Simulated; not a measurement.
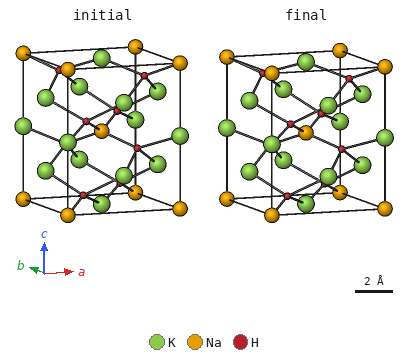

The structure of crystalline K₃NaH₄ (built on the Li3SbS4-121 type type) before (left) and after (right) a relaxation, at one scale.

Style: ball-and-stick. Shown: the conventional cell (2 times the calculation's cell), slightly off an axis. Lengths and directions refer to the drawn axes.

All numbers below come from DFT, r2SCAN+rVV10, plane waves, PAW.

The input:
```yaml
crystal:
  lattice:
    - [-3.3057971304, 3.3057971304, 4.0363996695]
    - [3.3057971304, -3.3057971304, 4.0363996695]
    - [3.3057971304, 3.3057971304, -4.0363996695]
  atoms:
    - { symbol: K, position: [0.5, 0.5, 0.0] }
    - { symbol: K, position: [0.75, 0.25, 0.5] }
    - { symbol: K, position: [0.25, 0.75, 0.5] }
    - { symbol: Na, position: [0.0, 0.0, 0.0] }
    - { symbol: H, position: [0.6707209178, 0.1258683628, 0.0] }
    - { symbol: H, position: [0.1258683628, 0.6707209178, 0.0] }
    - { symbol: H, position: [0.3292790822, 0.3292790822, 0.455147445] }
    - { symbol: H, position: [0.8741316372, 0.8741316372, 0.544852555] }
kpoints:
  mp_grid: { grid: [6, 6, 6] }
hamiltonian:
  xc: r2scan
  dispersion: rvv10
scf:
  occupations: { method: fermi_dirac, width: 0.03 }
relax:
  f_tol: 0.01
  cell: {}
  max_steps: 120
```

Command:
```bash
dft run input.yaml --threads 4 --pin off --max-ram 4608MiB --backend cpu --events-out ev --progress --plain --runs-dir out
```

What changed between the two?

Answer. Over 3 accepted moves (4 points after the start) the energy falls by 0.8 meV per atom. The largest force component goes from 0.021 to 0.00035 eV/Å. The pressure goes from 0.08 to −0.02 GPa. At 1 point the geometry stayed and the basis and grid were re-selected for the new cell (energy shift of less than 0.05 meV per atom at most each time). The largest moves relative to the cell, 0.026 Å, are those of H5, H6, H7 and H8. H6 goes along [1 −1 3]. K and Na stay in place. The drawn cell changes as follows: a = b 6.612 → 6.667 Å (+0.8 %), c 8.073 → 7.861 Å (−2.6 %); the volume changes by −1.0 %. Some distances before and after: K1–H5 2.676 → 2.692 Å, K2–H5 2.635 → 2.650 Å, Na4–H5 2.281 → 2.272 Å. Bond angles that change, for instance: H5–Na4–H6 137.8° → 140.1°, K1–H7–Na4 141.0° → 143.3°, H5–K1–H6 144.3° → 146.5°. The space group stays I-42m (No. 121).

Timing: the r2SCAN+rVV10 relaxation behind this (8 atoms in its input) needed 43 s on 4 threads of Arm Neoverse V1, with a peak memory of 1.1 GiB. The host was shared with other jobs. The program was a development build.
